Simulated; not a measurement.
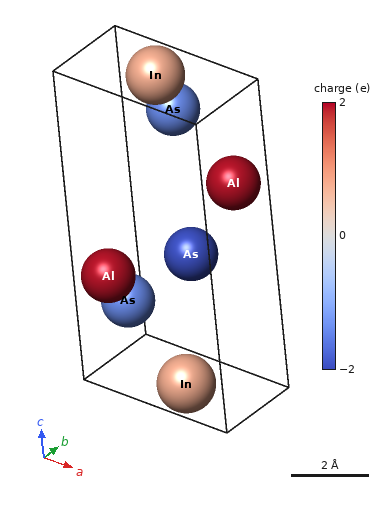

Drawn in the spheres-only manner and seen slightly off an axis. Lines trace the edges of the cell (the run's own, in a reduced setting). The atoms of this Al2InAs3 cell are coloured by their Bader charge.

The calculation used an electronic-structure code, DFT PBE, scalar-relativistic, plane waves, PAW, with a cutoff energy of 420 eV, k-points about 0.21 Å⁻¹ apart, Gaussian smearing of 0.02 eV, no spin polarisation.

### Give the charges by element.

Most positive: Al; most negative: As. Charges: about Al +1.9 e; In +0.7 e; As -1.9 to -1.3 e.

The cell started as a structure type filled with these elements by a generator (whether the compound takes this form wasn't checked). Earlier steps of the study, as a rule a relaxation of our own, may have changed the cell and positions, so they can lie some per cent off the listed ones. It went into a calculation with the program.

Run time: a run of the PBE single point behind this (6 atoms in its input) took 99 s of wall time on 4 threads of Arm Neoverse V2, with a peak memory of 1.4 GiB. The host was shared with other jobs. The program was a development build.
